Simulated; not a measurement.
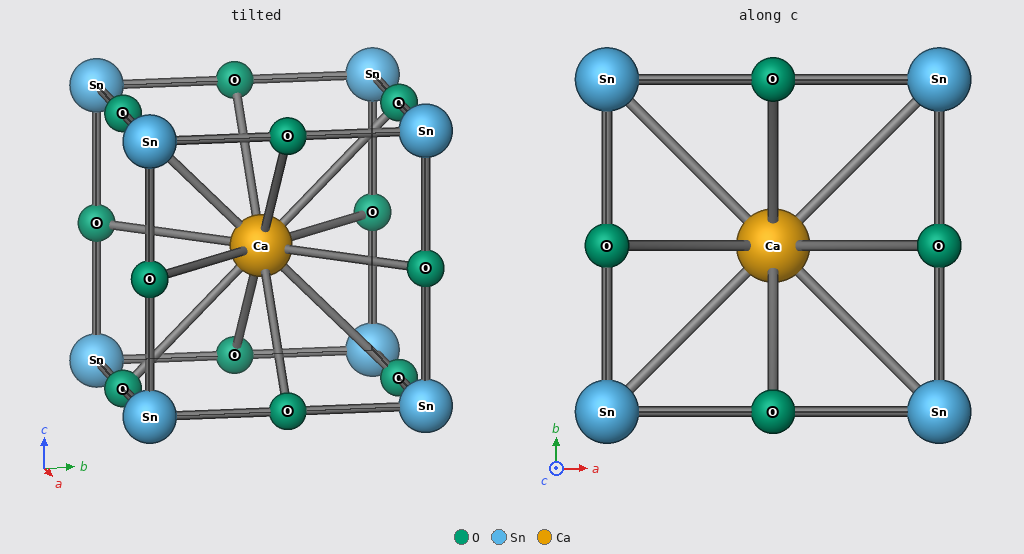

Drawn in the ball-and-stick manner and seen slightly off an axis and along the c axis. Atoms at the boundary of the conventional unit cell (the box) are drawn once for each face, edge or corner they touch. Cell: a = 3.93 Å, b = 3.93 Å, c = 3.93 Å, α = 90.00°, β = 90.00°, γ = 90.00°.

The model is a generated cell, made by putting these elements into a known structure type (the compound may or may not exist in this form); its atoms and cell weren't optimised. It went into a calculation with the program.

Question: Describe the arrangement of the atoms.

Answer: The solid is CaSnO$_{3}$. It belongs to space group Pm-3m (No. 221) and has a primitive cubic lattice. Prototype: cubic perovskite. Counting shared atoms by their share gives 1 Ca, 1 Sn, 3 O, or 5 atoms. O bonds to four Ca and two Sn in a distorted octahedral arrangement (about 2.8 Å to Ca, 2.0 Å to Sn). Each Sn has six O in an octahedral arrangement at about 2.0 Å. Around each Ca lie twelve O in a cuboctahedral arrangement at about 2.8 Å. The bonds build a three-dimensional framework.

Computed with DFT, PAW plane waves, r2SCAN. Settings: wavefunction cutoff 500 eV, 7×7×7 k-points, Methfessel-Paxton smearing of 0.021 eV, no spin polarisation.

Question: How large a gap does the method give, if there is one?

Answer: An insulator at this level, with a gap of 3.57 eV on the k-mesh.

Question: What does a Bader analysis give?

Answer: Ca +1.65 e; Sn +2.70 e; O -1.45 e.

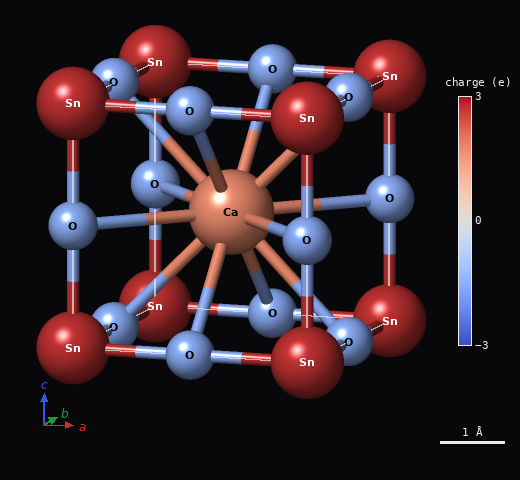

The atoms coloured by those charges. The run's cell of 5 atoms is drawn.

Question: Do the forces and the stress vanish for this geometry?

Answer: No. All forces vanish to within 0.01 eV/Å. The pressure is 12.4 GPa, so the cell would expand.

Run time: the run behind this (5 atoms in its input) took 40 s (wall time) on one thread (processor not recorded). The program was a development build.
